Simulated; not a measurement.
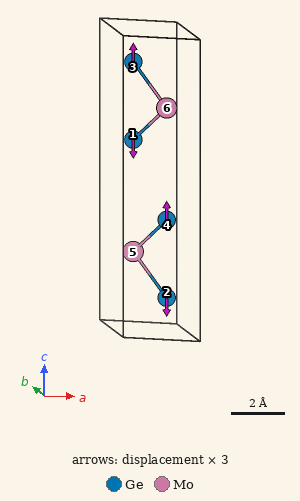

A relaxation of solid Ge2Mo (a generated structure, set up in P6_3/mmc) (coarse preliminary run). The starting structure is drawn; purple arrows show the displacements (the part carried along by the change of the cell is left out), 3 times their true length.

A ball-and-stick model of the cell of the calculation, seen slightly off an axis.

Method: DFT PBE, scalar-relativistic, plane waves, PAW. (plane-wave cutoff 420 eV; k-point mesh 6 × 6 × 2; occupations gaussian; smearing width 0.1 eV; no spin polarisation; cell and atoms relaxed; force threshold 0.04 eV/Å; at most 70 steps)

Question: Which element moves most?

Answer: Germanium: up to 0.25 Å, against 0.00 Å for molybdenum.

Question: What happened in the run?

Answer: The largest moves relative to the cell, 0.25 Å, are those of Ge1, Ge2, Ge3 and Ge4. Ge4 goes along +c. Mo stays in place. The drawn cell changes as follows: a = b 3.010 → 2.877 Å (−4.4 %), c 11.867 → 15.262 Å (+28.6 %); the volume changes by +17.5 %. Some distances before and after: Ge1–Mo6 2.316 → 2.774 Å, Mo5–Mo5 3.010 → 2.877 Å. Bond angles that change, for instance: Mo5–Ge2–Mo5 81.1° → 62.5°. The space group stays P6_3/mmc (No. 194). The energy falls by 5.169 eV per cell of the calculation in 15 accepted moves (17 points after the start). The largest force component goes from 5.9 to 0.0077 eV/Å. Pressure: 53.41 GPa at the start and 0.26 GPa at the end. At 2 points the geometry stayed and the basis and grid were re-selected for the new cell (energy shift of 39.0 meV per cell of the calculation at most each time). Cost: 2.5 min on 1 thread of Arm Neoverse N1 (shared host), peak memory 0.4 GiB.
